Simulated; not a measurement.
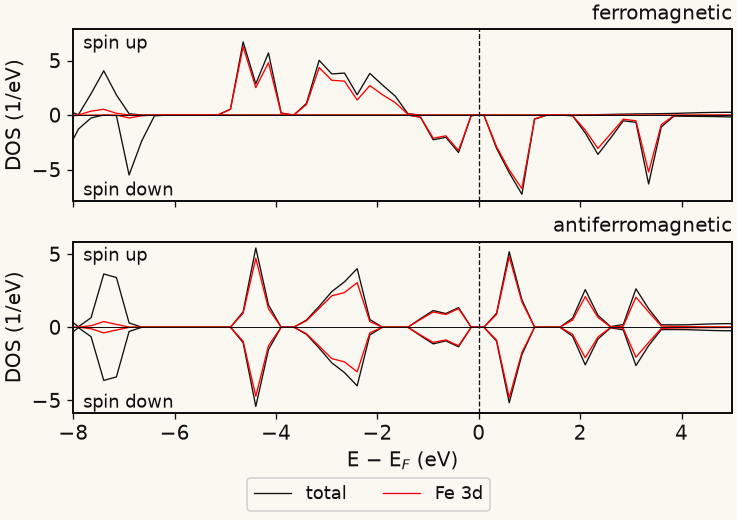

Spin-resolved densities of states of FeF$_{2}$, space group Pnnm (No. 58), 6 atoms in the cell, in two magnetic states on the same cell (spin down negative; each from its own Fermi level). Level of theory: DFT with r2SCAN, PAW plane waves, spin-polarised, 6×5×4 k mesh.

How does the magnetic order change the electronic structure?

Ferromagnetic: net moment 8.0 μB, local moments 8.0 μB in all, gap 0.50 eV; antiferromagnetic: net moment 0.0 μB, local moments 7.4 μB in all, gap 0.70 eV.

Which of these states is lowest in energy?

The antiferromagnetic one; the ferromagnetic state lies 28 meV an atom higher. Other orders weren't compared here.

The structure was built from a prototype or by substitution, so it need not be a known phase.

Run times: of two timed runs behind this (inputs of 6 atoms), the shorter took 3.1 min of wall time and the longer 3.2 min, on one thread (processor not recorded). The program was a development build.
